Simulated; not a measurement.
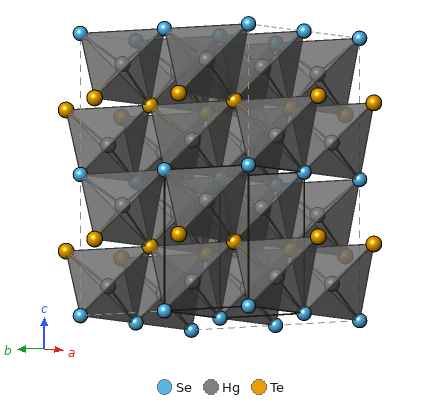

Polyhedra are drawn about Hg (bonds: Hg–Se below 3 Å and Hg–Te below 3.2 Å); other atoms are plain spheres.

Hg₂TeSe (space group P-4m2, No. 115): the input geometry of an electronic-structure calculation (not necessarily at equilibrium); the starting structure was generated, so it need not be a known form of this composition.

Sharing among the drawn polyhedra:

| site | polyhedron | corner-sharing neighbours | edge-sharing | face-sharing | bond (Å) |
| --- | --- | --- | --- | --- | --- |
| Hg | HgSe2Te2 tetrahedron | 12 | 0 | 0 | 2.71–2.82 |

They form a three-dimensional framework of corner-sharing tetrahedra.

Timing: the HSE06 single point behind this (4 atoms in its input) took 43 s of wall time on 4 threads of Arm Neoverse V1. The host was shared, so the time is rough. The program was a development build.
